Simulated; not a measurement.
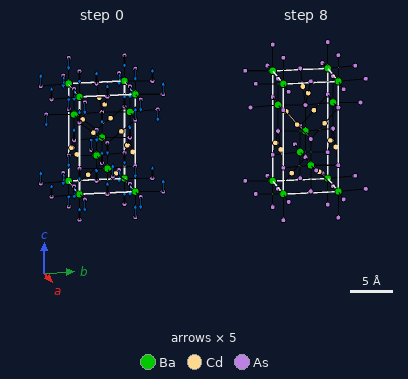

The structure of crystalline BaCd2As2 (built on the BaCu2O2-141 type type) before (left) and after (right) a relaxation, at one scale. The blue arrows give the displacements (the part carried along by the change of the cell is left out), 5 times their true length.

A ball-and-stick model of the conventional cell (2 times the calculation's cell), seen slightly off an axis. Lengths and directions refer to the drawn axes.

Theory: DFT, PBEsol, plane waves, PAW.

Input
```yaml
crystal:
  lattice:
    - [-3.40904097, 3.40904097, 6.01043184]
    - [3.40904097, -3.40904097, 6.01043184]
    - [3.40904097, 3.40904097, -6.01043184]
  atoms:
    - { symbol: Ba, position: [0.0, 0.0, 0.0] }
    - { symbol: Ba, position: [0.75, 0.25, 0.5] }
    - { symbol: Cd, position: [0.375, 0.625, 0.25] }
    - { symbol: Cd, position: [0.875, 0.625, 0.25] }
    - { symbol: Cd, position: [0.375, 0.125, 0.75] }
    - { symbol: Cd, position: [0.375, 0.625, 0.75] }
    - { symbol: As, position: [0.73717328, 0.73717328, 0.0] }
    - { symbol: As, position: [0.48717328, 0.98717328, 0.5] }
    - { symbol: As, position: [0.01282672, 0.51282672, 0.5] }
    - { symbol: As, position: [0.26282672, 0.26282672, 0.0] }
kpoints:
  mp_grid: { grid: [4, 4, 4] }
hamiltonian:
  xc: pbesol
scf:
  occupations: { method: fermi_dirac, width: 0.03 }
relax:
  f_tol: 0.01
  cell: {}
  max_steps: 120
```

Run as
```bash
dft run input.yaml --threads 4 --pin off --max-ram 4608MiB --backend cpu --events-out ev --progress --plain --runs-dir out
```

Q: Summarise the run.

A: After 6 accepted moves (8 points after the start) the energy has fallen by 546 meV per atom. Largest force component: 6.1 eV/Å at the start, 0.0036 eV/Å at the end. Pressure: 17.81 GPa at the start and 0.01 GPa at the end. At 2 points the geometry stayed and the basis and grid were re-selected for the new cell (energy shift of 1.4 meV per atom at most each time). The largest moves relative to the cell, 0.34 Å, are those of As7, As8, As9 and As10. As10 goes along −c. Cd and Ba stay in place. The volume changes by +9.8 %, with a = b 6.818 → 6.719 Å (−1.5 %), c 12.021 → 13.595 Å (+13.1 %). Near-neighbour distances that change, for instance: Cd3–As10 2.173 → 2.510 Å, Ba1–As10 3.159 → 3.233 Å, Ba1–As8 3.413 → 3.364 Å. Among the angles between lasting bonds that change: Cd4–As7–Cd6 103.3° → 84.0°, Ba1–As7–Cd4 128.3° → 138.0°, As7–Ba2–As8 87.4° → 92.8°. The space group stays I4_1/amd (No. 141).

Run time: the PBEsol relaxation behind this (10 atoms in its input) took 1.7 min on 4 threads of Intel Xeon at 2.5 GHz (Skylake/Cascade Lake), with a peak memory of 1.2 GiB. The host was shared, and the program was a development build.
